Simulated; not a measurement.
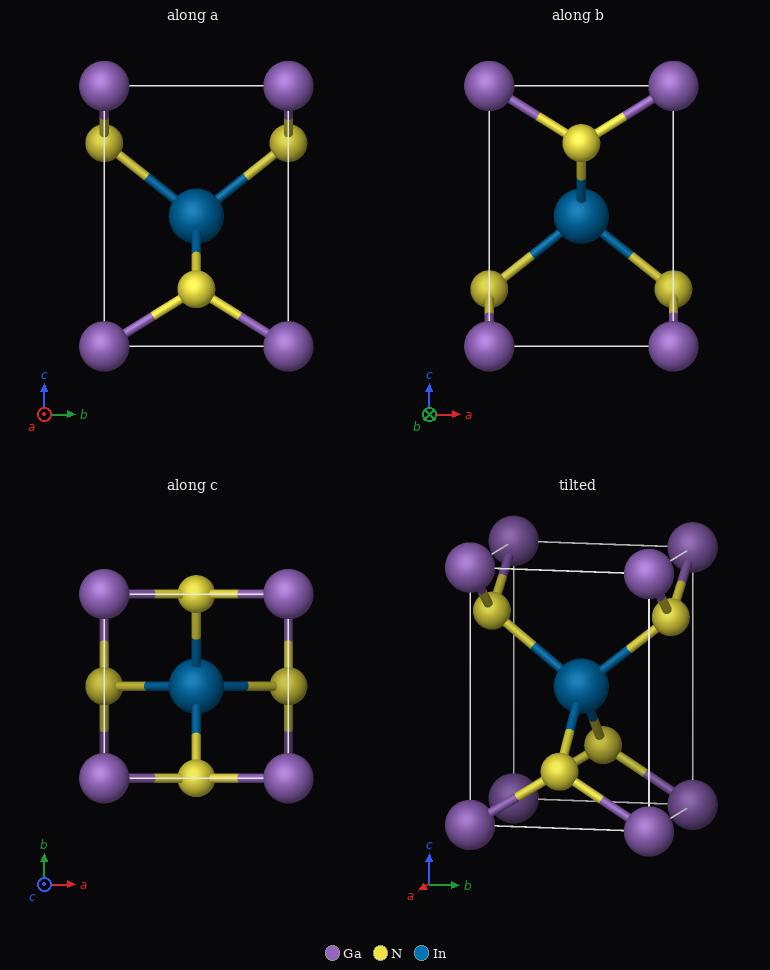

We look at a ball-and-stick model of the crystal along the a axis, along the b axis, along the c axis and slightly off an axis. Atoms at the boundary of the conventional unit cell (the box) are drawn once for each face, edge or corner they touch.

Lattice parameters: a = 3.3400 Å, b = 3.3400 Å, c = 4.7228 Å, α = 90.000°, β = 90.000°, γ = 90.000°.

### Transcribe the picture into a CIF in P1 with every atom of the cell, with free fractional coordinates to two decimals.

```cif
data_structure
_symmetry_space_group_name_H-M 'P 1'
_symmetry_Int_Tables_number 1
_cell_length_a 3.3400
_cell_length_b 3.3400
_cell_length_c 4.7228
_cell_angle_alpha 90.000
_cell_angle_beta 90.000
_cell_angle_gamma 90.000
_cell_volume 52.69
loop_
_atom_site_label
_atom_site_type_symbol
_atom_site_fract_x
_atom_site_fract_y
_atom_site_fract_z
_atom_site_occupancy
Ga1 Ga 0.00 0.00 0.00 1
N1 N 0.00 0.50 0.22 1
In1 In 0.50 0.50 0.50 1
N2 N 0.50 0.00 0.78 1
```

The initial geometry was a structure type filled with these elements by a generator (whether the compound takes this form wasn't checked). The cell was then strained or its atoms displaced on purpose. It went into a calculation with the program.

Time and hardware: the HSE06 single point behind this (4 atoms in its input) took 95 s (wall time) on 4 threads (processor not recorded). The program was a development build.
